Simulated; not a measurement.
Rb₂S

The calculation's input:

```
crystal:
  lattice:
    - [0.0, 4.020435774, 4.020435774]
    - [4.020435774, 0.0, 4.020435774]
    - [4.020435774, 4.020435774, 0.0]
  atoms:
    - { symbol: S, position: [0.0, 0.0, 0.0] }
    - { symbol: Rb, position: [0.25, 0.25, 0.25] }
    - { symbol: Rb, position: [0.75, 0.75, 0.75] }
kpoints:
  mp_grid: { grid: [6, 6, 6] }
  band_path:
    path:
      - [0.0, 0.0, 0.0]
      - [0.5, 0.0, 0.5]
      - [0.625, 0.25, 0.625]
      - [0.375, 0.375, 0.75]
      - [0.5, 0.5, 0.5]
      - [0.5, 0.25, 0.75]
      - [0.0, 0.5, 0.5]
    npoints: 1
hamiltonian:
  xc: pbe
scf:
  occupations: { method: fermi_dirac, width: 0.02 }
  n_extra_bands: 4
output:
  forces: true
  stress: true
  eigenvalues: true
  write_density: true
  write_potential: true
  elf: true
  volumetric_format: npy
```

Launched as:

```sh
dft run input.yaml --threads 4 --pin off --max-ram 3686MiB --backend cpu --events-out ev --progress --plain --runs-dir out
```

Below, planes, directions and counts refer to the conventional cell (a = 8.04 Å, b = 8.04 Å, c = 8.04 Å, α = 90.00°, β = 90.00°, γ = 90.00°).

Space group Fm-3m; started from the antifluorite prototype, which need not be the ambient phase; changed on purpose from its base cell (hydrostatic strain +3.5%).

Level of theory: DFT, PBE, plane waves, PAW.

### What can the converged valence pseudo-density and electron localisation function tell about the bonding?

Rb–S (3.48 Å): ρ is about 0.08 e/Å³ halfway; the ELF is about 0.10 at the midpoint: an ionic contact with no shared pair.

### Metal or insulator at this level of theory?

It is gapped, with a Kohn–Sham gap of 1.8 eV at the computed k-points, an upper bound to the gap of this method.

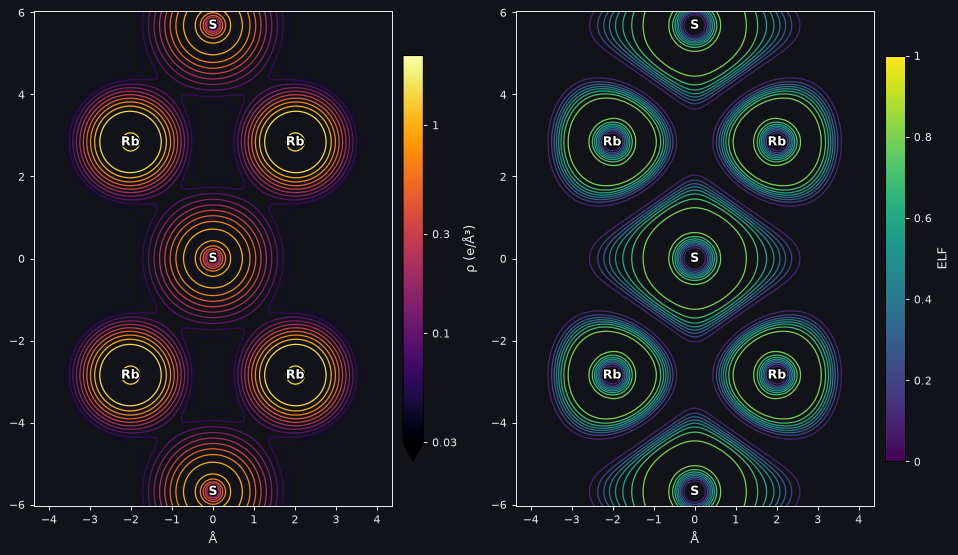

Computed valence pseudo-density and electron localisation function on the (101) plane of the conventional cell, in this order. 

Core electrons are frozen (PAW), and the valence fields are smoothed inside the atomic spheres.

Time and hardware: the PBE single point behind this (3 atoms in its input) needed 2 s on 4 threads of Arm Neoverse N1. The host was shared with other jobs. The program was a development build.
